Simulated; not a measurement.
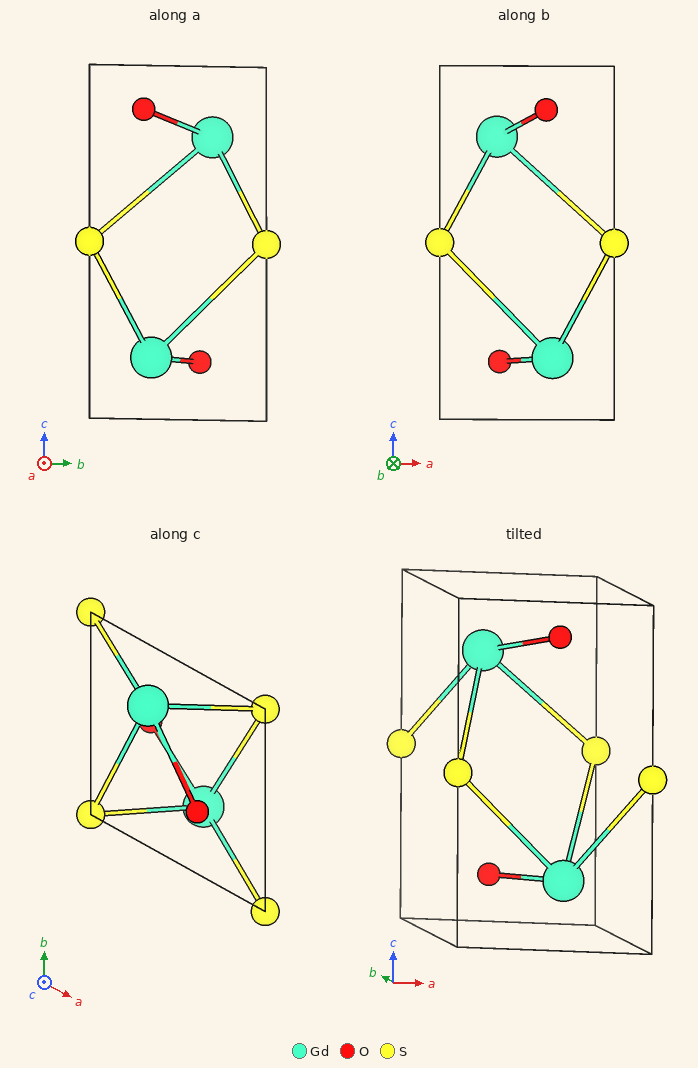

View along the a axis, along the b axis, along the c axis and slightly off an axis, drawn as a ball-and-stick model. The unit cell is outlined; an atom on or near a face, edge or corner is repeated at each equivalent position.

Lattice parameters: a = 3.798 Å, b = 3.851 Å, c = 6.726 Å, α = 91.05°, β = 89.69°, γ = 119.08°. Put a along x and b in the xy plane.

Give the structure in the form of a POSCAR file, with free fractional coordinates to two decimals.

Answer.
```
Gd O S
1.0
     3.798    0.000    0.000
    -1.871    3.365    0.000
     0.037   -0.121    6.725
Gd O S
2 2 1
Direct
  0.65 0.35 0.17
  0.33 0.69 0.80
  0.34 0.62 0.16
  0.61 0.31 0.88
  0.00 0.00 0.50
```

Starting structure: a structure type known for this compound. The cell was then strained or its atoms displaced on purpose. The program was used for an electronic-structure calculation on it.

At this level of theory the cell isn't at rest (compressed, at 13 GPa and force components up to 7.9 eV/Å), so its distances can differ from those at equilibrium, the more so the softer the solid.

Cost: the r2SCAN single point behind this (5 atoms in its input) took 3 min of wall time on 4 threads of Arm Neoverse V1, with a peak memory of 1.5 GiB. The command was `dft run input.yaml --threads 4 --pin off --max-ram 8192MiB --backend cpu --events-out ev --progress --plain --runs-dir out`. The host was shared, so the time is rough. The program was a development build.
